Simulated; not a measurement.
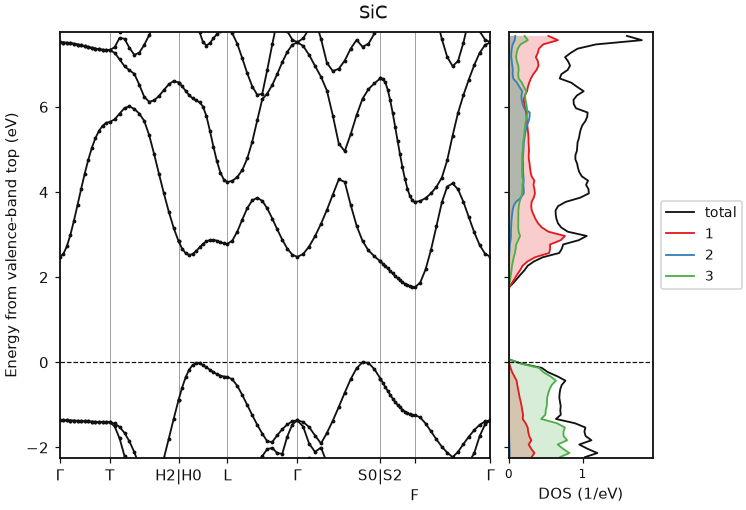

Band structure and density of states. Energies are counted from the top of the valence band. The partial curves are projected on Löwdin-orthogonalised atomic shells.

Structure: SiC, space group R3m (No. 160), 2 atoms in the cell.

Computed with an electronic-structure code: DFT PBE, scalar-relativistic, plane waves, PAW, no spin polarisation, 12×12×12 k mesh, 420 eV cutoff.

**The numbered curves are projections. Which is which? The candidates: C 2p, Si 3p, Si 3s.**

1 is Si 3p; 2 is Si 3s; 3 is C 2p.

**Is there a gap? Give its size, its kind and where the band edges lie.**

The bands leave a gap. The gap along this path is 1.76 eV and indirect, from the valence-band top between Γ and S0 to the conduction-band bottom at F; the smallest direct gap is 2.61 eV, between H0 and L.

The structure is an invented one, so it need not be a known or stable phase.

Timing: the PBE single point behind this (2 atoms in its input) needed 36 s of wall time on one thread of Arm Neoverse V2, with a peak memory of 0.36 GiB. The host was shared, and the program was a development build.
